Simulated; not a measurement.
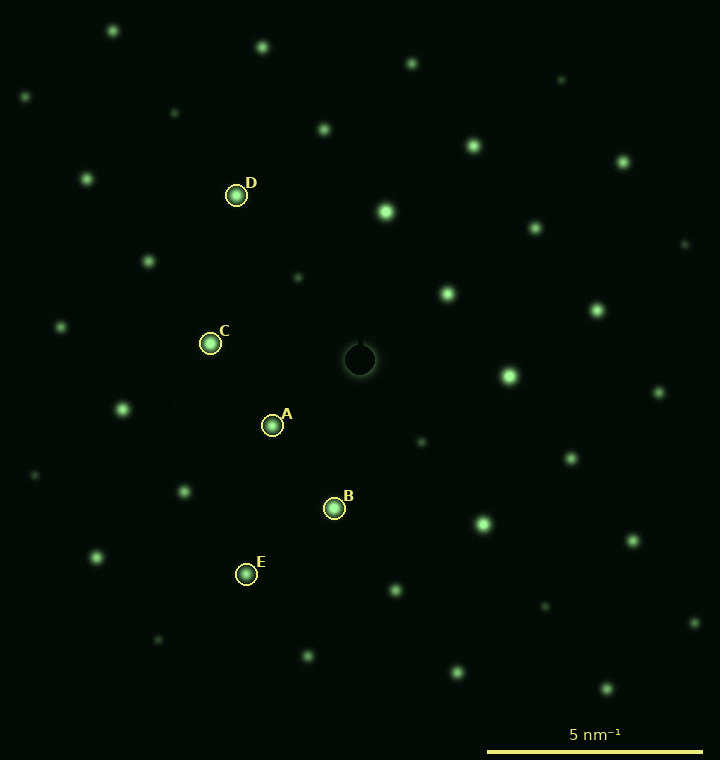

Simulated selected-area electron diffraction pattern (100 kV, kinematic approximation, thin crystal, B = 0.3 Å² for all atoms). The zone axis points towards the electron source and the pattern is seen from the source side.

Crystal: SrTe, space group P-6m2 (No. 187), a = 4.51 Å, c = 4.16 Å (hexagonal axes). Structure: coordinates from a relaxation with DFT PBEsol, scalar-relativistic, plane waves, PAW; the starting structure was generated, so it need not be a known form of this composition.

Spot A is indexed 0 -1 0 and spot B 0 -1 -1.

> Index the other marked spots.

C = 2A − B = 0 -1 1 (d = 2.848 Å). D = 2A − 2B = 0 0 2 (d = 2.082 Å). E = A + B = 0 -2 -1 (d = 1.767 Å).

> Which zone axis is this?

The cross product of A and B is parallel to [100]; every spot obeys hu + kv + lw = 0.

> What are the spacings of A and B and the angle between them?

d(A) = 3.903 Å, d(B) = 2.848 Å, and the angle is 43.1°.

The PBEsol cell relaxation behind this (2 atoms in its input) took 14 s of wall time on 4 threads (processor not recorded). The program was a development build.
